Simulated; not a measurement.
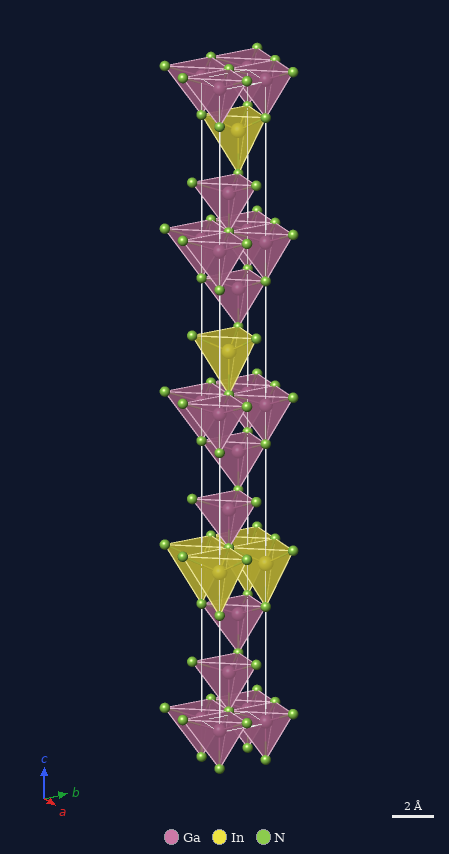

Polyhedral representation of a periodic structure, projected slightly off an axis. The parallelepiped is the conventional unit cell. Some neighbours outside the box are added.

InGa₃N₄, space group R3m (No. 160), a = 3.263 Å, b = 3.263 Å, c = 32.238 Å, α = 90.00°, β = 90.00°, γ = 120.00°. The initial geometry was a structure type filled with these elements by a generator (whether the compound takes this form wasn't checked). Earlier steps of the study, as a rule a relaxation of our own, may have changed the cell and positions, so they can lie some per cent off the listed ones. A calculation with the program used it as input.

This one geometry was computed with an electronic-structure code (DFT, plane waves, PAW) at five levels of theory: r2SCAN, HSE06, PBE with spin-orbit coupling, PBE and PBE0. It was relaxed beforehand with r2SCAN.

Question: Which level gives the highest pressure at this volume, and what does that say about its equilibrium volume?

Answer: Highest: PBE with spin-orbit coupling (5.4 GPa) and PBE (5.5 GPa), which points to the largest equilibrium volume. Lowest, with the smallest volume: HSE06 (-0.5 GPa) and PBE0 (-0.7 GPa). Levels within 0.5 GPa of each other can't be told apart.

Question: How does the band gap change with the level of theory?

Answer: PBE with spin-orbit coupling: a gap of 0.60 eV, direct; PBE: a gap of 0.61 eV, direct; r2SCAN: a gap of 0.94 eV, direct; HSE06: a gap of 1.71 eV, direct; PBE0: a gap of 2.38 eV, direct.

Question: Collect the results in a table.

Answer:
| level | cutoff (eV) | k-mesh of the run's cell | gap (eV) | pressure (GPa) |
| --- | --- | --- | --- | --- |
| r2SCAN | 500 | 10×10×10 | 0.94 | 0.0 |
| HSE06 | 420 | 6×6×6 | 1.71 | -0.5 |
| PBE with spin-orbit coupling | 420 | 10×10×10 | 0.60 | 5.4 |
| PBE | 420 | 10×10×10 | 0.61 | 5.5 |
| PBE0 | 420 | 6×6×6 | 2.38 | -0.7 |

Gaps are taken on the k-mesh, the band path or extra points of each run.

Timing: 5 timed runs behind this (inputs of 8 atoms) took 21 s to 6 min of wall time each (median 1.9 min), on 4 threads of Arm Neoverse V1. Among them: PBE band structure, 21 s; r2SCAN single point, 35 s; PBE0 single point, 5.7 min; HSE06 single point, 6 min. Launch command: `dft run input.yaml --threads 4 --pin off --max-ram 6451MiB --backend cpu --events-out ev --progress --plain --runs-dir out`. The times give a sense of scale, and aren't a controlled comparison. The hosts were shared, and the program was a development build.
